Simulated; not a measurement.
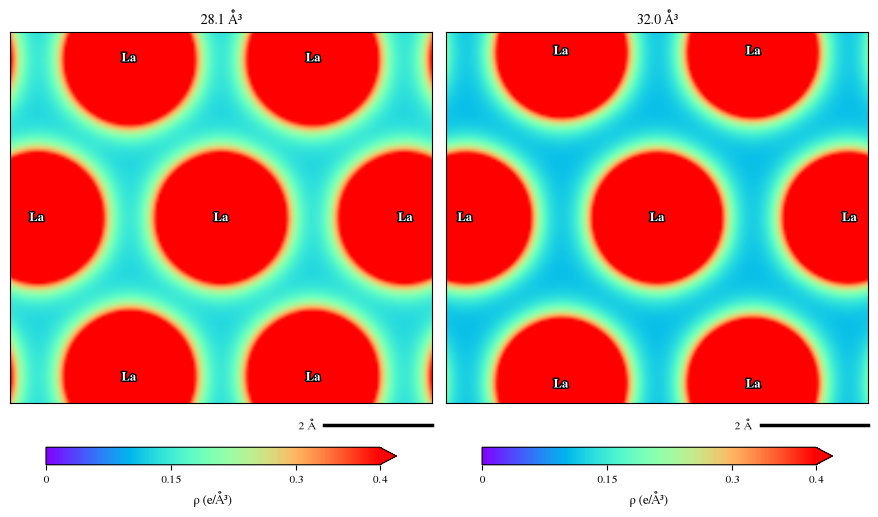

La. The valence pseudo-density of cells scaled evenly to different volumes (given per atom above each panel), on the (100) plane of each (indices in the axes of the cell below), at one length scale and on one colour scale.

A generated structure, not necessarily the stable one; computed without spin polarisation.

Computed with DFT, LDA (PW92), plane waves (420 eV) with PAW, scalar-relativistic.

Core electrons are frozen (PAW), and the valence fields are smoothed inside the atomic spheres.

The largest cell:

```
La
1.0
     0.00000    2.51939    2.51939
     2.51939    0.00000    2.51939
     2.51939    2.51939    0.00000
La
1
Direct
  0.00000 0.00000 0.00000
```

| volume (Å³/atom) | La–La contact in the plane (Å) | ρ at its midpoint (e/Å³) | 
| --- | --- | --- |
| 28.14 | 3.414 | 0.148 | 
| 30.70 | 3.515 | ? | 
| 31.98 | 3.563 | 0.121 | 

What values belong in the row with question marks?

Answer. Over the known rows ln ρ falls by 1.35 per Å of La–La distance (the line through the two), which gives 0.129 e/Å³ at 3.515 Å; the calculation gives 0.129 e/Å³.

Run times: 3 timed runs behind this took 0.81 to 1.6 s of wall time each, on 2 threads (processor not recorded). The program was a development build.
